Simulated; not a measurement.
## Band-structure calculation of YCuO$_{2}$

The run: band-structure calculation of YCuO$_{2}$ (R-3m, 4 atoms in the cell). Method and program: DFT, PBE, plane waves, PAW, no spin polarisation.

The structure was built on a prototype by a generator; it need not be a known phase. The geometry comes from this level: r2SCAN (a point of a series of strains).

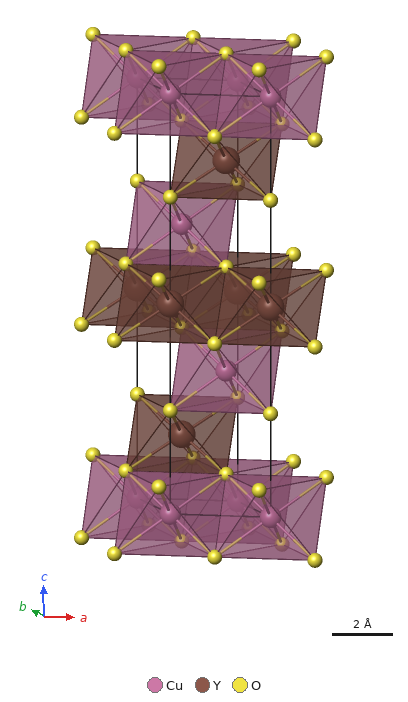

Figure 1. The structure as given in the input (polyhedral view of the cell 3 times as large as that of the calculation, set on its symmetry axes, seen slightly off an axis; polyhedra are completed across the faces of the cell).

**Results in brief**

```tsv
quantity	value
outcome	converged
space group (tolerance 0.01 Å)	R-3m (166)
electrons treated	42
free energy	−11611.9102 eV
Fermi energy	13.040 eV
gap on the k-point mesh	0.81 eV
pressure	3.40 GPa
largest force (length of the vector)	0.008 eV/Å
hardware	2 threads of Intel Xeon @ 2.50GHz (Skylake/Cascade Lake), 189 GiB of memory available, shared host
wall time	7.6 s (CPU time 9 s)
peak memory	0.4 GiB
```

**Input file**
```yaml
crystal:
  lattice:
    - [1.7169044215, 0.99125523, 4.7760952921]
    - [-1.7169044215, 0.99125523, 4.7760952921]
    - [0.0, -1.9825104599, 4.7760952921]
  atoms:
    - { symbol: Cu, position: [1.0, 0.0, 0.0] }
    - { symbol: "Y", position: [0.5, 0.5, 0.5] }
    - { symbol: O, position: [0.2462751064, 0.2462751064, 0.2462751064] }
    - { symbol: O, position: [0.7537248936, 0.7537248936, 0.7537248936] }
kpoints:
  mp_grid: { grid: [8, 8, 8] }
  band_path:
    path:
      - [0.0, 0.0, 0.0]
      - [0.5, 0.5, 0.5]
      - [0.8046166845, 0.1953833155, 0.5]
      - [0.5, -0.1953833155, 0.1953833155]
      - [0.5, 0.0, 0.0]
      - [0.3476916578, -0.3476916578, 0.0]
      - [0.6523083422, 0.0, 0.3476916578]
      - [0.5, 0.0, 0.5]
    npoints: 1
hamiltonian:
  xc: pbe
scf:
  occupations: { method: fermi_dirac, width: 0.02 }
  n_extra_bands: 5
output:
  forces: true
  stress: true
  eigenvalues: true
```

Launch command:
```bash
dft run input.yaml --threads 2 --pin off --max-ram 2211MiB --backend cpu --events-out ev --progress --plain --runs-dir out
```

**The program's output**
```
basis.fft_grid_basis auto: the FFT boxes are laid along the combinations [[1, 0, -1], [0, 1, -1], [0, 0, 1]] of the cell's own vectors, 3.434, 3.434 and 5.171 Å long. The dense box has 24×24×36 points. Along the cell's own vectors, as sized, it would have 36×36×36, 2.25 times as many. Of the 12 symmetry operations that the crystal satisfies within crystal.symmetry.tolerance (time reversal apart; of a slab, those that keep its plane) the dense box along the cell's own vectors carries 12, and the one as laid loses 8 of those. basis.fft_grid_basis: typed keeps the cell's own vectors: state it where this run's energies or levels are differenced outside the engine with another run's, or held beside a run that keeps those vectors.
scf.n_extra_bands = 5 over 21 filled bands (N_el = 42.0): the run solves 26 bands
Engine: dft, x86_64-unknown-linux-gnu
Pseudopotentials: kind: paw
Pseudopotential: Cu, paw, valence charge 19, recommended cutoff 420 eV (normal), Cu.paw
Pseudopotential: Y, paw, valence charge 11, recommended cutoff 420 eV (normal), Y.paw
Pseudopotential: O, paw, valence charge 6, recommended cutoff 420 eV (normal), O.paw
Functional definition: PBE
  parameter kappa = 0.804
  parameter beta = 0.06672455060314922
  exchange = pbe_x(kappa = kappa, mu = beta*pi^2/3)
  correlation = pbe_c(beta = beta)
Crystal: 4 atoms, lattice volume = 48.770 Å³
Basis set: ecut = 420 eV, 969 PW (Γ), FFT grids on a1−a3, a2−a3, a3, exchange–correlation on 48×48×72 points (8 copies of the dense FFT grid, shifted against one another)
Bands: 26, of which v1, the nominal top of the filled ones, is band 21 counted from 1 (20 counted from 0)
Symmetry: 12 space group operations
Space group: R-3m (ITA 166), of the structure as read, at distance tolerance 3.7e-5 Å
k-points: 65 of 512
Non-local potential: Cu, projectors of the file, l = 0: 3, l = 1: 2, l = 2: 3, l = 3: 1
Non-local potential: Y, projectors of the file, l = 0: 3, l = 1: 2, l = 2: 2, l = 3: 1
Non-local potential: O, projectors of the file, l = 0: 2, l = 1: 2, l = 2: 1
PAW form: soft (Blöchl's): semilocal exchange-correlation on the pseudo side does not see the compensation charge
PAW one-centre angular grid: Cu, 590 points (default); XC on 64 Gauss nodes
PAW one-centre angular grid: Y, 590 points (default); XC on 64 Gauss nodes
PAW one-centre angular grid: O, 110 points (default); XC on 64 Gauss nodes
Initial density: superposition of atomic densities (neutral atoms: chi_scale 0, normalization atom), corrected by the library's trained network
Initial wavefunctions: pseudopotential atomic-orbital guess
Functional: x = pbe(κ = 0.804, μ = 0.2195149727645171), c = pbe(β = 0.06672455060314922)
SCF iter   1: F=—  HF=-11611.911017 eV  |F-HF|=—  |Δ(HF+E_count)|=         —  Δρ=4.92e-3  dr2=1.46e-2  ethr=1.77e-3  ⟨swp⟩=5.6  Hψ=6475  notcnv=0
preconditioner: auto → none  [insulator: Δε(μ)=0.868 eV  Ē_g=12.742 eV  σ=0.020 eV  W_gap=1.00  n_scr=16 (ndim 8)  ℏωp=30.1 eV  f_vac=0.000  D(μ)=0.00/eV (n_scr^D=0)  ε∞_Penn≈6.6]
SCF iter   2: F=—  HF=-11611.910184 eV  |F-HF|=—  |Δ(HF+E_count)|=   8.33e-4  Δρ=1.37e-3  dr2=2.90e-4  ethr=3.47e-5  ⟨swp⟩=2.0  Hψ=3164  notcnv=0  defer=64
SCF iter   3: F=—  HF=-11611.910202 eV  |F-HF|=—  |Δ(HF+E_count)|=   1.80e-5  Δρ=6.68e-4  dr2=1.07e-4  ethr=6.90e-7  ⟨swp⟩=2.0  Hψ=2996  notcnv=0  defer=64
SCF iter   4: F=—  HF=-11611.910230 eV  |F-HF|=—  |Δ(HF+E_count)|=   2.71e-5  Δρ=2.71e-4  dr2=1.54e-5  ethr=2.54e-7  ⟨swp⟩=2.0  Hψ=2340  notcnv=0  defer=64
SCF iter   5: F=—  HF=-11611.910247 eV  |F-HF|=—  |Δ(HF+E_count)|=   1.74e-5  Δρ=4.41e-5  dr2=3.01e-7  ethr=3.68e-8  ⟨swp⟩=2.0  Hψ=2989  notcnv=0  defer=64
SCF iter   6: F=-11611.910247 eV  HF=-11611.910247 eV  |F-HF|=1.47e-8  |Δ(HF+E_count)|=   4.62e-7  Δρ=6.93e-6  dr2=8.73e-9  ethr=2.38e-10  ⟨swp⟩=7.5  Hψ=7010  notcnv=0
SCF 1 converged in 6 iterations: F = -11611.910247 eV  dr2 = 8.73e-9
  greatest PAW one-centre occupation: 1.000 electrons in one spin orbital (limit 2), on the Cu atom at site 0 (counted from 0), in its partial waves of l = 0
```

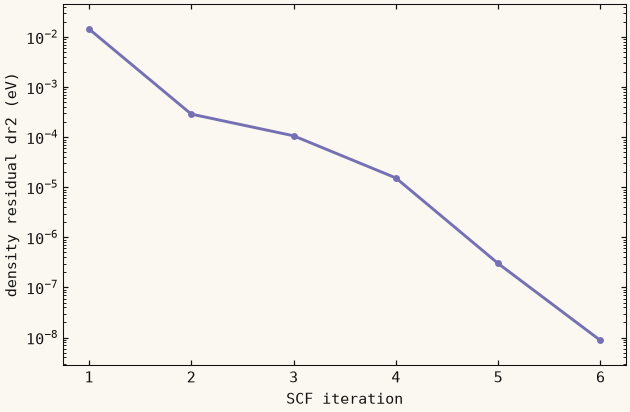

Figure 2. Convergence of the self-consistent field: density residual dr2 against the SCF iteration. The residual falls at every step.

```
NSCF: frozen V_eff on 8 k-points
SCF converged after 6 iterations
Free energy (F): -11611.910247 eV
Harris-Foulkes:  -11611.910247 eV  (|F-HF|=1.47e-8)
Internal energy: -11611.910247 eV  (E = F + TS)
E sigma→0 (E₀):  -11611.910247 eV
Fermi energy:    13.039656 eV
--- Per-component energies (eV) ---
  E_band       = -445.104388
  E_kinetic    = 959.265607
  E_local      = -5974.451125  (includes V_loc(G=0)·N_el)
  E_nonlocal   = 556.440690
  E_hartree    = 2562.896756
  E_xc         = -410.499760
  E_vxc        = -503.006615  (∫ρ·V_xc dr)
  E_paw        = -4821.884096  (= ΣΔE_a)
  E_vpaw       = -609.151350  (= ΣTr[D̂ρ^β])
  E_aug_tail   = 0.005081  (compensation charges beyond the density's cutoff)
  E_ewald      = -4483.683399
  E_smearing   = -0.000000  (= −TS)
  E_closure    = 0.000000  (closes the sum)
  Σ components = -11611.910247   (vs F -11611.910247, Δ=0.00e0)
--- Forces (eV/Å), atoms counted from 1 ---
  atom   1  Cu     0.00000000     0.00000000    -0.00000000
  atom   2  Y      0.00000000    -0.00000000    -0.00000000
  atom   3  O      0.00000000     0.00000000     0.00757770
  atom   4  O      0.00000000    -0.00000000    -0.00757770
  max |Σ_I F_I| component: 4.63e-18 eV/Å
--- Stress (GPa, compression-positive) ---
        3.640366       0.000000       0.000000
        0.000000       3.640366      -0.000000
        0.000000      -0.000000       2.930178
  P = ⅓ Tr σ = 3.4036 GPa (34.036 kbar)
--- Band table (eV; the first three rows and the last of 65) ---
  k-point 0: bands = ["-98.0776", "-55.6226", "-55.4556", "-55.4556", "-29.1195", "-9.7949", "-8.8564", "-8.8564", "-5.9779", "-4.3705", "6.4115", "7.6218", "7.6218", "9.7970", "9.7970", "10.1423", "11.3630", "11.3630", "11.4469", "12.1503", "12.1503", "13.4264", "16.7156", "16.7156", "17.6649", "17.6881"]
  k-point 1: bands = ["-98.0776", "-55.6226", "-55.4559", "-55.4557", "-29.1050", "-9.7284", "-9.1381", "-8.8865", "-5.6886", "-4.5148", "6.6419", "7.7214", "7.7730", "9.0339", "9.5946", "9.8878", "11.3861", "11.5062", "11.5946", "12.1964", "12.3633", "14.0754", "16.0372", "16.8860", "17.5682", "18.4634"]
  k-point 2: bands = ["-98.0775", "-55.6225", "-55.4565", "-55.4559", "-29.0696", "-9.7166", "-9.5102", "-8.9580", "-5.2902", "-4.7005", "7.0634", "7.9372", "8.0239", "8.1982", "9.2534", "9.4336", "11.3765", "11.7021", "11.7268", "12.3209", "12.4461", "14.9206", "15.7490", "17.3128", "17.3971", "19.4899"]
  k-point 64: bands = ["-98.0775", "-55.6226", "-55.4556", "-55.4556", "-29.1187", "-9.8865", "-8.8579", "-8.8579", "-5.6296", "-4.6369", "7.6811", "8.0892", "8.0892", "8.2761", "8.9496", "8.9496", "11.3352", "11.4999", "11.4999", "12.6178", "12.6178", "15.6346", "15.7220", "16.3535", "16.3535", "17.4788"]
```

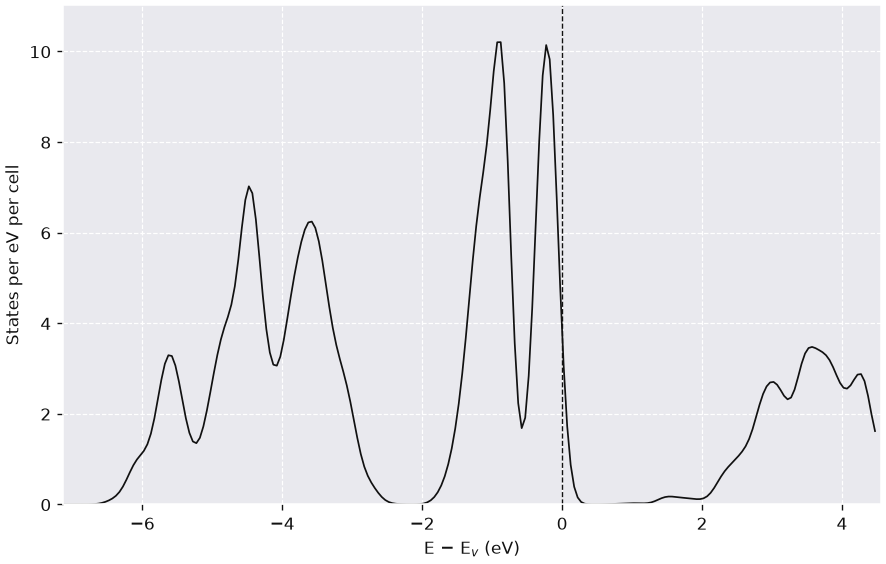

Figure 3. Density of states (the curve is built from the levels of the k mesh with Gaussians 0.3 eV wide, which also blur the band edges), with energies from the valence-band top. There is a gap of 0.81 eV on the k-point mesh. Small ripples come from the finite k-point mesh.
